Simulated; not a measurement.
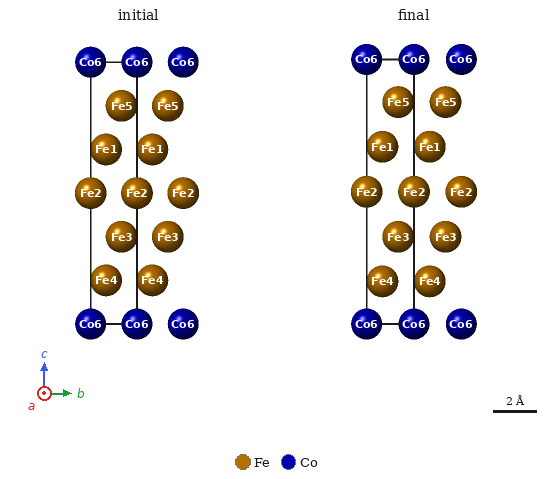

The structure of crystalline Fe₅Co (a generated structure, set up in P-3m1) (coarse preliminary run) before (left) and after (right) a relaxation, at one scale.

The picture is a spheres-only view of the cell of the calculation, repeated 1 × 2 × 1 with one cell outlined, seen along the a axis.

These are results of DFT PBE, scalar-relativistic, plane waves, PAW, not measurements. (plane-wave cutoff 420 eV; k-point mesh 6 × 6 × 2; occupations gaussian; smearing width 0.1 eV; collinear spin; cell and atoms relaxed; force threshold 0.04 eV/Å; at most 70 steps)

**Describe what moved and what it gained.**

The largest moves relative to the cell, 0.068 Å, are those of Fe4 and Fe5. Fe5 goes along +c. Co stays in place. The drawn cell changes as follows: a = b 2.510 → 2.567 Å (+2.3 %), c 12.298 → 12.427 Å (+1.1 %); the volume changes by +5.7 %. Near-neighbour distances that change, for instance: Fe1–Fe2 2.510 → 2.582 Å, Fe1–Fe1 2.510 → 2.567 Å, Co6–Co6 2.510 → 2.567 Å, Fe4–Co6 2.510 → 2.491 Å. The space group stays P-3m1 (No. 164). The energy falls by 28.4 meV per atom in 4 accepted moves (5 points after the start). The largest force component goes from 0.49 to 0.0089 eV/Å. The pressure goes from 9.27 to 0.08 GPa. The SCF was repeated once at an unchanged geometry on a basis and grid sized afresh for the cell, which shifted the energy by 0.6 meV per atom at most. The run took 78 s on 4 threads of AMD EPYC (Zen 3), on a shared host, peak memory 0.55 GiB.

Limits of the set-up: the k-point mesh may be coarse for a cell with partly filled bands.
